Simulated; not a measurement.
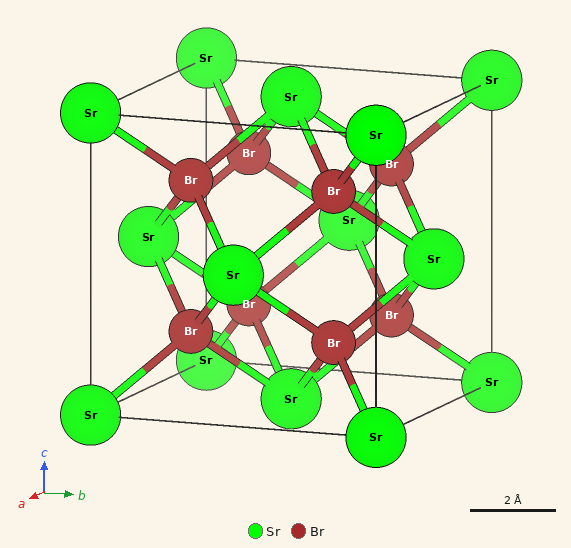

Ball-and-stick representation of a periodic structure, projected slightly off an axis. The conventional unit cell is outlined; an atom on or near a face, edge or corner is repeated at each equivalent position. Cell: a = 7.32 Å, b = 7.32 Å, c = 7.32 Å, α = 90.00°, β = 90.00°, γ = 90.00°.

Where the cell comes from: a generated cell, made by putting these elements into a known structure type (the compound may or may not exist in this form). No relaxation was applied. It went into a calculation with the program.

Q: In words:

A: The compound is SrBr2. The structure has Fm-3m (No. 225) symmetry and a face-centred cubic lattice. Type of structure: fluorite (CaF₂ type). The cell has 12 atoms, namely 4 Sr, 8 Br. Sr is linked to eight Br in a cubic arrangement at about 3.2 Å. The Br atoms are each bonded to four Sr in a tetrahedral arrangement at about 3.2 Å. The bonds build a three-dimensional framework.

Level of theory and settings: DFT, PAW plane waves, PBE, an energy cutoff of 420 eV, k-points about 0.25 Å⁻¹ apart, Fermi-Dirac smearing of 0.1 eV, no spin polarisation.

Q: Classify it as metallic or gapped, with the value.

A: An insulator at this level, with a gap of 4.30 eV on the k-mesh.

Q: List the Bader charges.

A: Sr +1.57 e; Br -0.79 e.

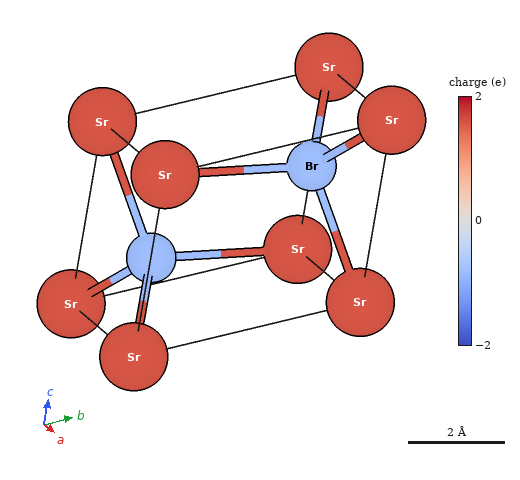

The atoms coloured by those charges. The run's cell of 3 atoms is drawn, so axes and origin can differ from the first picture.

Q: Is this the optimised geometry for these settings?

A: No. All forces vanish to within 0.01 eV/Å. The pressure is 1.7 GPa, so the cell would expand.

The run behind this (3 atoms in its input) needed 12 s on one thread (processor not recorded). The program was a development build.
